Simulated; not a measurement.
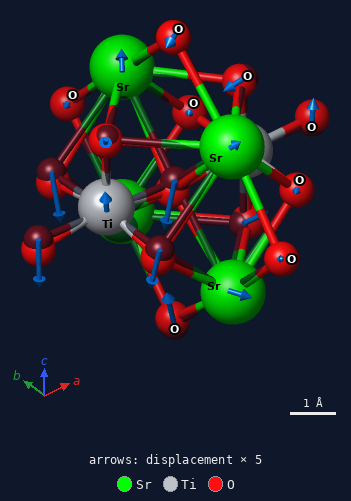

This is a relaxation of a defect cell of composition Sr₂₇Ti₂₇O₈₀ (cell charge +2). The starting structure is drawn faded, the final one solid; blue arrows show the displacements, magnified 5 times.

Style: ball-and-stick. Shown: the atoms within 4.2 Å of the atom that moves most (axes of the cell of the calculation (origin shifted)), from a free direction.

All numbers below come from DFT, PBEsol, PAW, plane waves. Settings: plane-wave cutoff 420 eV; k-point mesh 1 × 1 × 1; mesh shifted by (0.25, 0.25, 0.25); no spin polarisation; atoms relaxed in a fixed cell; force threshold 0.03 eV/Å; at most 80 steps.

Q: What did the optimiser do to the structure, and how much energy did it gain?

A: Over 6 accepted moves (7 points after the start) the energy falls by 3.880 eV per cell of the calculation. The largest force component goes from 5 to 0.023 eV/Å. The line search rejected the trial step at point 6 of the run, counted from 0. The forces were under the threshold at step 5 (counted from 0), but the run went on from there. The largest moves, 0.26 Å, are those of O atoms. By element the largest moves are O 0.26 Å, Sr 0.15 Å, Ti 0.13 Å. The lattice vectors keep their values. Near-neighbour distances that change, for instance: O–Sr 2.707 → 2.979 Å, O–Sr 2.741 → 2.998 Å, O–Sr 2.756 → 2.989 Å, Sr–Ti 3.327 → 3.514 Å. Bond angles that change, for instance: O–Ti–O 179.4° → 158.8°, Ti–O–Ti 179.4° → 162.1°, O–Ti–O 88.7° → 100.2°. The run took 20 s on 1 × NVIDIA GB300 Max-Q with 32 threads of Arm Neoverse-V2, peak memory 2.4 GiB.

Limits of the set-up: the cell is charged, on a uniform background, and energies carry no finite-size correction.
